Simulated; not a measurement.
# linear Pb chain: how converged is the conductance?, part 2 of 4

Wanted: the settings that a converged conductance needs.

DFT PBE, plane waves, PAW; relaxation of a chain's period (the session's first sound run).

So far. Step 2 (Relaxing the period): The cell's length comes to 2.919 Å with no moment.

## 3. The open system, lattice sites 14, setting base run

This step: DFT PBE, plane waves, PAW; transmission of a junction in a chain.

System of this step: linear Pb chain, one atom replaced by Si. The cell holds 14 atoms: 13 Pb and 1 Si. Its edges and angles: a = 7.500 Å, b = 7.500 Å, c = 40.237 Å, α = 90.0°, β = 90.0°, γ = 90.0°. Vacuum lies along a and b. The structure's axis is c.

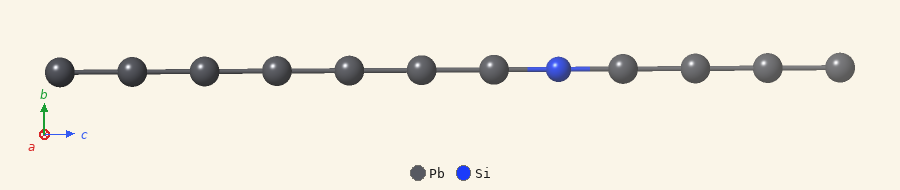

The cell of this step (lead dark grey, silicon blue). Drawn is a stretch of 31 Å of the 40 Å that the cell measures along c, seen along the normal of the bc plane.

The base run has 14 atoms, a box of 7.5 Å, 420 eV and a smearing of 0.05 eV. The cell is read as a scatterer between two semi-infinite leads, named by two sites one period apart, and the states in its potential are matched to the leads' at each energy.

File input.yaml:

```yaml
crystal:
  lattice:
    - [7.5, 0.0, 0.0]
    - [0.0, 7.5, 0.0]
    - [0.0, 0.0, 40.2369269564]
  atoms:
    - { symbol: Pb, position: [0.5, 0.5, 0.0] }
    - { symbol: Pb, position: [0.5, 0.5, 0.072546947] }
    - { symbol: Pb, position: [0.5, 0.5, 0.145093894] }
    - { symbol: Pb, position: [0.5, 0.5, 0.217640841] }
    - { symbol: Pb, position: [0.5, 0.5, 0.290187788] }
    - { symbol: Pb, position: [0.5, 0.5, 0.362734735] }
    - { symbol: Pb, position: [0.5, 0.5, 0.435281683] }
    - { symbol: Si, position: [0.5, 0.5, 0.5] }
    - { symbol: Pb, position: [0.5, 0.5, 0.564718317] }
    - { symbol: Pb, position: [0.5, 0.5, 0.637265265] }
    - { symbol: Pb, position: [0.5, 0.5, 0.709812212] }
    - { symbol: Pb, position: [0.5, 0.5, 0.782359159] }
    - { symbol: Pb, position: [0.5, 0.5, 0.854906106] }
    - { symbol: Pb, position: [0.5, 0.5, 0.927453053] }
kpoints:
  mp_grid: { grid: [1, 1, 3] }
scf:
  occupations: { method: fermi_dirac, width: 0.05 }
hamiltonian:
  xc: pbe
output:
  transmission:
    e_range: [-2, 2]
    de: 0.035
    kmesh: [1, 1]
    reduced_basis: true
    leads: [[13, 0]]
  write_potential: true
  write_density: true
  volumetric_format: npy
```

Command:

```
> dft run input.yaml --threads 4 --pin off --max-ram 8192MiB --backend cpu --events-out ev --progress --plain --runs-dir out
```

Numbers of over 12 decimals in the logs are rounded to 6 here.

The log of the run:

```text
[...]
Crystal: 14 atoms, lattice volume = 2263.327 Å³
Basis set: ecut = 420 eV, 44263 PW (Γ)
Bands: 112, of which v1, the nominal top of the filled ones, is band 93 counted from 1 (92 counted from 0)
Symmetry: 16 space group operations
[...]
k-points: 2 of 3
[...]
SCF iter   1: F=—  HF=-155399.830706 eV  |F-HF|=—  |Δ(HF+E_count)|=         —  Δρ=1.72e-3  dr2=8.74e-1  ethr=1.77e-3  ⟨swp⟩=7.0  Hψ=841  notcnv=0
[...]
SCF iter   8: F=-155399.814778 eV  HF=-155399.814778 eV  |F-HF|=1.09e-8  |Δ(HF+E_count)|=   5.82e-9  Δρ=7.10e-7  dr2=3.48e-8  ethr=5.38e-11  ⟨swp⟩=12.5  Hψ=659  notcnv=0
SCF 1 converged in 8 iterations: F = -155399.814778 eV  dr2 = 3.48e-8
[...]
transmission: 50 of 300 steps passed
transmission: 100 of 300 steps passed
[...]
transmission: 300 of 300 steps passed
WARN: The output density's exchange-correlation potential varies sharply where the density is thin. Do not read a vacuum level from v_tot or v_xc, or from such a field of the output density. On a cell that repeats whose density bears no net charge and no dipole along the vacuum's axis use v_es (v_loc + v_h of the components); under efield.dipole_correction with no amplitude use v_es + v_field, which holds any externa [...]
SCF converged after 8 iterations
Free energy (F): -155399.814778 eV
[...]
Internal energy: -155399.677973 eV  (E = F + TS)
E sigma→0 (E₀):  -155399.746376 eV
Entropy (-TS):   -0.136804 eV (-9.772 meV/atom)
Fermi energy:    -1.386167 eV
[...]
--- Band table (eV) ---
  k-point 0: bands = [... 89 lower, -1.6855, -1.6511, -1.6511, -1.2856, -1.1633, -1.1633, -1.1291, -1.1291, ... 15 higher]
  k-point 1: bands = [... 89 lower, -1.7972, -1.7972, -1.5156, -1.5156, -1.3401, -1.3401, -0.9334, -0.9334, ... 15 higher]
--- Transmission ---
  basis      : 497 plane waves across, 50 finite elements along
  points     : 1, standing for a mesh of 1 x 1
  filling    : by the input's occupations and mesh, since the crystals that have channels conduct as metals do. If one of these is a semiconductor, that mesh has misplaced its level
  energies   : 115 from -2.000000 to 1.990000 eV about the Fermi level, 0.035000 eV apart; the leads are filled to 0.000000 eV, and channels, transmission and decay are at -0.005000 eV
  crystal 0  : Pb1, at the sites [13, 0], period 2.9191 Å, over 37.95 Å; its Hamiltonian steps by up to 4.5 meV
    offset         : up to 0.0000 Å between an atom of the period and one for which it stands
    filled         : 19.2 meV over the level at which it is neutral
    channels       : 3.000000e0 a spin
    conductance    : 4.1323e14 S/m² at 300 K; may be off by some 0.0 % by where its bands' edges are placed, 0.0 % from the distance to neutral
  junction   : crystal 0 to crystal 0, 1.46 to 38.78 Å
    transmission   : 2.859550e0 a spin
    error estimate : 2.223195e-3 a spin from the reduction of the transverse basis, at the most 6.113713e-3 at -0.495000 eV
    conductance    : 3.9378e14 S/m² at 300 K (3.9377e14 on every other energy)
    error estimate : 0.0 % from the energy spacing and 0.0 % from band edges of the leads and from resonances (wavevectors taken as independent; lower de), 0.1 % from the reduction of the transverse basis, 0.0 % from the steps of its leads' Hamiltonians or their offsets (lay more layers), 0.0 % from the distance to neutral
    resistance     : 1.1959e-4 Ω µm² beyond half of each lead's own
```

Run time: 35 s. Hardware: 4 threads of Arm Neoverse V2, shared host; peak memory 2.9 GiB; 2.1 min of CPU time.

Numbers from this step:

* energy at zero smearing: -155399.7464 eV
* transmission at the energy nearest the Fermi level, one spin: 2.860
* channels at the energy nearest the Fermi level, one spin: 3
* step of the lead's Hamiltonian: 4.5 meV
* conductance of the lead as this run defines it: 3.000 G₀
* conductance of the junction: 2.859 G₀

Table of transmission, one spin by energy, zero at the Fermi level:

| energy (eV) | transmission, one spin |
| --- | --- |
| -2.0000 | 0.859 |
| -1.7550 | 0.877 |
| -1.5100 | 0.886 |
| -1.2650 | 0.892 |
| -0.9850 | 0.897 |
| -0.7400 | 0.901 |
| -0.4950 | 2.58 |
| -0.2500 | 2.80 |
| -0.0050 | 2.86 |
| 0.2400 | 2.86 |
| 0.4850 | 2.88 |
| 0.7650 | 2.92 |
| 1.0100 | 2.93 |
| 1.0450 | 2.93 |
| 1.2550 | 2.93 |
| 1.5000 | 2.90 |
| 1.7450 | 2.87 |

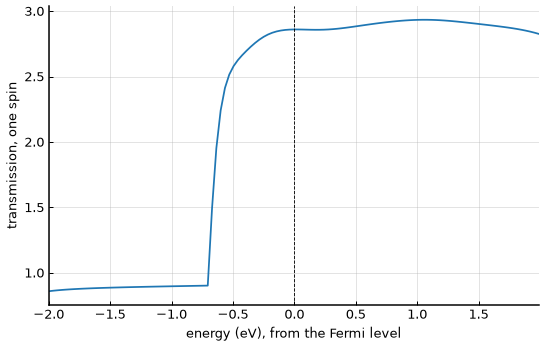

Transmission, one spin, plotted against energy.

Table of open channels of the lead, one spin by energy, zero at the Fermi level:

| energy (eV) | open channels of the lead, one spin |
| --- | --- |
| -2.0000 | 1 |
| -1.7550 | 1 |
| -1.5100 | 1 |
| -1.2650 | 1 |
| -0.9850 | 1 |
| -0.7400 | 1 |
| -0.4950 | 3 |
| -0.2500 | 3 |
| -0.0050 | 3 |
| 0.2400 | 3 |
| 0.4850 | 3 |
| 0.7650 | 3 |
| 1.0100 | 3 |
| 1.2550 | 3 |
| 1.5000 | 3 |
| 1.7450 | 3 |

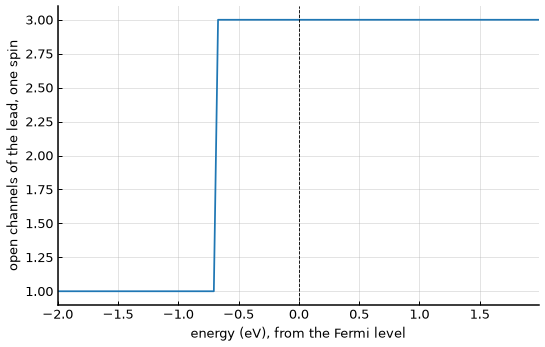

Open channels of the lead, one spin, plotted against energy.

By hand: the program gives 3.9378 × 10^14 S/m² over the cell's cross-section of 56.25 Å² = 5.625 × 10^-19 m², so one cell conducts 2.215 × 10^-4 S. Divided by G0 = 2e²/h = 7.748 × 10^-5 S this is 2.86 G0, a resistance of 4.51 kΩ.

The conductance is 2.86 G₀, with 3 channels a spin open in the lead. The lead's Hamiltonian steps by 4.5 meV, which the program lets pass, though it counts in the error estimate.

## 4. Transmission between the leads, lattice sites 8, k-mesh 1×1×6

System of this step: linear Pb chain, one atom replaced by Si. The cell holds 8 atoms: 7 Pb and 1 Si. Cell: a = 7.500 Å, b = 7.500 Å, c = 22.723 Å, α = 90.0°, β = 90.0°, γ = 90.0°. Vacuum lies along a and b. The structure's axis is c.

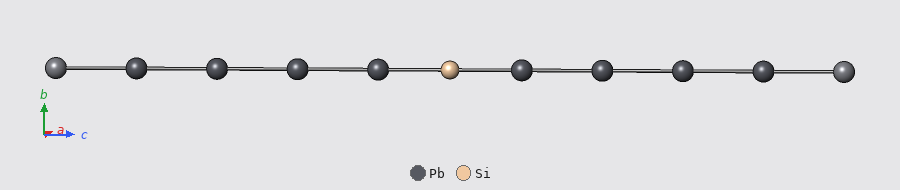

The cell of this step (lead dark grey, silicon light orange). Some periodic images of atoms are drawn too.

From the base run, the number of lead atoms is changed: the potential has to level off between the scatterer and its image for the ends to act as leads. Against the base run, the mesh along the wire has 6 points against 3.

File input.yaml:

```yaml
crystal:
  lattice:
    - [7.5, 0.0, 0.0]
    - [0.0, 7.5, 0.0]
    - [0.0, 0.0, 22.7225296894]
  atoms:
    - { symbol: Pb, position: [0.5, 0.5, 0.0] }
    - { symbol: Pb, position: [0.5, 0.5, 0.128465723] }
    - { symbol: Pb, position: [0.5, 0.5, 0.256931447] }
    - { symbol: Pb, position: [0.5, 0.5, 0.38539717] }
    - { symbol: Si, position: [0.5, 0.5, 0.5] }
    - { symbol: Pb, position: [0.5, 0.5, 0.61460283] }
    - { symbol: Pb, position: [0.5, 0.5, 0.743068553] }
    - { symbol: Pb, position: [0.5, 0.5, 0.871534277] }
kpoints:
  mp_grid: { grid: [1, 1, 6] }
scf:
  occupations: { method: fermi_dirac, width: 0.05 }
hamiltonian:
  xc: pbe
output:
  transmission:
    e_range: [-2, 2]
    de: 0.035
    kmesh: [1, 1]
    reduced_basis: true
    leads: [[7, 0]]
  write_potential: true
  write_density: true
  volumetric_format: npy
```

The log of the run:

```text
[...]
Crystal: 8 atoms, lattice volume = 1278.142 Å³
Basis set: ecut = 420 eV, 24987 PW (Γ)
Bands: 62, of which v1, the nominal top of the filled ones, is band 51 counted from 1 (50 counted from 0)
Symmetry: 16 space group operations
[...]
k-points: 4 of 6
[...]
SCF iter   1: F=—  HF=-83969.288837 eV  |F-HF|=—  |Δ(HF+E_count)|=         —  Δρ=1.90e-3  dr2=3.63e-1  ethr=1.77e-3  ⟨swp⟩=7.0  Hψ=997  notcnv=0
[...]
SCF iter   8: F=-83969.274769 eV  HF=-83969.274769 eV  |F-HF|=5.34e-9  |Δ(HF+E_count)|=   1.94e-8  Δρ=8.33e-7  dr2=1.78e-8  ethr=9.80e-11  ⟨swp⟩=12.0  Hψ=745  notcnv=0
SCF 1 converged in 8 iterations: F = -83969.274769 eV  dr2 = 1.78e-8
[...]
transmission: 29 of 174 steps passed
transmission: 58 of 174 steps passed
[...]
transmission: 174 of 174 steps passed
[...]
SCF converged after 8 iterations
Free energy (F): -83969.274769 eV
[...]
Internal energy: -83969.196110 eV  (E = F + TS)
E sigma→0 (E₀):  -83969.235440 eV
Entropy (-TS):   -0.078659 eV (-9.832 meV/atom)
Fermi energy:    -1.474583 eV
[...]
--- Band table (eV) ---
  k-point 0: bands = [... 47 lower, -1.8921, -1.8421, -1.8268, -1.8268, -1.5240, -0.9209, -0.9209, -0.8699, ... 7 higher]
  k-point 1: bands = [... 47 lower, -1.9637, -1.9637, -1.7359, -1.7359, -1.0984, -1.0946, -1.0946, -0.6834, ... 7 higher]
  k-point 2: bands = [... 47 lower, -2.0375, -2.0375, -1.6024, -1.6024, -1.2771, -1.2771, -0.5280, -0.4629, ... 7 higher]
  k-point 3: bands = [... 47 lower, -2.0711, -2.0711, -1.4725, -1.4725, -1.4230, -1.4230, -0.2483, -0.2483, ... 7 higher]
--- Transmission ---
  basis      : 497 plane waves across, 29 finite elements along
  points     : 1, standing for a mesh of 1 x 1
[...]
filled         : 10.3 meV over the level at which it is neutral
    channels       : 3.000000e0 a spin
[...]
junction   : crystal 0 to crystal 0, 1.46 to 21.26 Å
    transmission   : 2.865495e0 a spin
[...]
conductance    : 3.9466e14 S/m² at 300 K (3.9466e14 on every other energy)
[...]
resistance     : 1.1392e-4 Ω µm² beyond half of each lead's own
```

Elapsed: 23 s, on 4 threads; peak memory 1.9 GiB.

The run finished; it serves as a test, and its numbers are not taken as the result.

## 5. Transmission, lattice sites 10, k-mesh 1×1×5

System of this step: linear Pb chain, one atom replaced by Si. The cell holds 10 atoms: 9 Pb and 1 Si. Cell: a = 7.500 Å, b = 7.500 Å, c = 28.561 Å, α = 90.0°, β = 90.0°, γ = 90.0°. Vacuum lies along a and b. The structure's axis is c.

From the base run, the number of lead atoms is changed: the potential has to level off between the scatterer and its image for the ends to act as leads. Against the base run, the mesh along the wire has 5 points against 3.

File input.yaml:

```yaml
crystal:
  lattice:
    - [7.5, 0.0, 0.0]
    - [0.0, 7.5, 0.0]
    - [0.0, 0.0, 28.5606621117]
  atoms:
    - { symbol: Pb, position: [0.5, 0.5, 0.0] }
    - { symbol: Pb, position: [0.5, 0.5, 0.102205831] }
    - { symbol: Pb, position: [0.5, 0.5, 0.204411662] }
    - { symbol: Pb, position: [0.5, 0.5, 0.306617494] }
    - { symbol: Pb, position: [0.5, 0.5, 0.408823325] }
    - { symbol: Si, position: [0.5, 0.5, 0.5] }
    - { symbol: Pb, position: [0.5, 0.5, 0.591176675] }
    - { symbol: Pb, position: [0.5, 0.5, 0.693382506] }
    - { symbol: Pb, position: [0.5, 0.5, 0.795588338] }
    - { symbol: Pb, position: [0.5, 0.5, 0.897794169] }
kpoints:
  mp_grid: { grid: [1, 1, 5] }
scf:
  occupations: { method: fermi_dirac, width: 0.05 }
hamiltonian:
  xc: pbe
output:
  transmission:
    e_range: [-2, 2]
    de: 0.035
    kmesh: [1, 1]
    reduced_basis: true
    leads: [[9, 0]]
  write_potential: true
  write_density: true
  volumetric_format: npy
```

The log of the run:

```text
[...]
Crystal: 10 atoms, lattice volume = 1606.537 Å³
Basis set: ecut = 420 eV, 31423 PW (Γ)
Bands: 78, of which v1, the nominal top of the filled ones, is band 65 counted from 1 (64 counted from 0)
Symmetry: 16 space group operations
[...]
k-points: 3 of 5
[...]
basis      : 497 plane waves across, 36 finite elements along
  points     : 1, standing for a mesh of 1 x 1
[...]
filled         : 5.1 meV over the level at which it is neutral
    channels       : 3.000000e0 a spin
[...]
junction   : crystal 0 to crystal 0, 1.46 to 27.10 Å
    transmission   : 2.849908e0 a spin
[...]
conductance    : 3.9252e14 S/m² at 300 K (3.9252e14 on every other energy)
[...]
resistance     : 1.2773e-4 Ω µm² beyond half of each lead's own
[key lines of the parts left out:]
SCF converged after 8 iterations
Free energy (F): -107779.439472 eV
Fermi energy:    -1.435411 eV
```

The job ended after 26 s (4 threads; peak memory 2.2 GiB).

The two runs compared:

| quantity | unsound run | this run | difference |
| --- | --- | --- | --- |
| transmission at the energy nearest the Fermi level, one spin | 2.8655 | 2.8499 | 0.0156 |
| step of the lead's Hamiltonian (meV) | 27.8 | 11.9 | 15.9 |
| conductance of the junction (G₀) | 2.8652 | 2.8496 | 0.0155 |

The two runs differ clearly in the step of the lead's Hamiltonian: 27.8 meV against 11.9 meV.

The conductance is 2.85 G₀, with 3 channels a spin open in the lead. The conductance lies -0.3 % from that of the first transmission run. The lead's Hamiltonian steps by 11.9 meV, which the program lets pass, though it counts in the error estimate.

## 6. The open system, lattice sites 22, k-mesh 1×1×2

System of this step: linear Pb chain, one atom replaced by Si. The cell holds 22 atoms: 21 Pb and 1 Si. Cell: a = 7.500 Å, b = 7.500 Å, c = 63.589 Å, α = 90.0°, β = 90.0°, γ = 90.0°. Vacuum lies along a and b. The structure's axis is c.

From the base run, the number of lead atoms is changed: the potential has to level off between the scatterer and its image for the ends to act as leads. Against the base run, the mesh along the wire has 2 points against 3.

File input.yaml:

```yaml
crystal:
  lattice:
    - [7.5, 0.0, 0.0]
    - [0.0, 7.5, 0.0]
    - [0.0, 0.0, 63.5894566457]
  atoms:
    - { symbol: Pb, position: [0.5, 0.5, 0.0] }
    - { symbol: Pb, position: [0.5, 0.5, 0.045904877] }
    - { symbol: Pb, position: [0.5, 0.5, 0.091809755] }
    - { symbol: Pb, position: [0.5, 0.5, 0.137714632] }
    - { symbol: Pb, position: [0.5, 0.5, 0.18361951] }
    - { symbol: Pb, position: [0.5, 0.5, 0.229524387] }
    - { symbol: Pb, position: [0.5, 0.5, 0.275429264] }
    - { symbol: Pb, position: [0.5, 0.5, 0.321334142] }
    - { symbol: Pb, position: [0.5, 0.5, 0.367239019] }
    - { symbol: Pb, position: [0.5, 0.5, 0.413143897] }
    - { symbol: Pb, position: [0.5, 0.5, 0.459048774] }
    - { symbol: Si, position: [0.5, 0.5, 0.5] }
    - { symbol: Pb, position: [0.5, 0.5, 0.540951226] }
    - { symbol: Pb, position: [0.5, 0.5, 0.586856103] }
    - { symbol: Pb, position: [0.5, 0.5, 0.632760981] }
    - { symbol: Pb, position: [0.5, 0.5, 0.678665858] }
    - { symbol: Pb, position: [0.5, 0.5, 0.724570736] }
    - { symbol: Pb, position: [0.5, 0.5, 0.770475613] }
    - { symbol: Pb, position: [0.5, 0.5, 0.81638049] }
    - { symbol: Pb, position: [0.5, 0.5, 0.862285368] }
    - { symbol: Pb, position: [0.5, 0.5, 0.908190245] }
    - { symbol: Pb, position: [0.5, 0.5, 0.954095123] }
kpoints:
  mp_grid: { grid: [1, 1, 2] }
scf:
  occupations: { method: fermi_dirac, width: 0.05 }
hamiltonian:
  xc: pbe
output:
  transmission:
    e_range: [-2, 2]
    de: 0.035
    kmesh: [1, 1]
    reduced_basis: true
    leads: [[21, 0]]
  write_potential: true
  write_density: true
  volumetric_format: npy
```

The log of the run:

```text
[...]
Crystal: 22 atoms, lattice volume = 3576.907 Å³
Basis set: ecut = 420 eV, 69989 PW (Γ)
Bands: 179, of which v1, the nominal top of the filled ones, is band 149 counted from 1 (148 counted from 0)
Symmetry: 16 space group operations
[...]
k-points: 2
[...]
basis      : 497 plane waves across, 79 finite elements along
  points     : 1, standing for a mesh of 1 x 1
[...]
filled         : 5.2 meV under the level at which it is neutral
    channels       : 3.000000e0 a spin
[...]
junction   : crystal 0 to crystal 0, 1.46 to 62.13 Å
    transmission   : 2.871304e0 a spin
[...]
conductance    : 3.9514e14 S/m² at 300 K (3.9512e14 on every other energy)
[...]
resistance     : 1.1081e-4 Ω µm² beyond half of each lead's own
[key lines of the parts left out:]
SCF converged after 8 iterations
Free energy (F): -250640.494240 eV
Fermi energy:    -1.351001 eV
```

Run time: 79 s. Hardware: 4 threads; peak memory 6.3 GiB.

The conductance is 2.87 G₀, with 3 channels a spin open in the lead. The conductance lies +0.3 % from that of the first transmission run. The lead's Hamiltonian steps by 17.3 meV, which the program lets pass, though it counts in the error estimate.

(Continued in part 3 of 4.)

[Logs are printed without paths, hosts, clocks, repeated set-up lines and the standing remarks that a program may print on its own settings, such as how far it seeks lower states.]

[Hosts, paths, dates, database ids (printed as entryN), source tags and the programs' standing remarks are cut or masked in the printed files.]
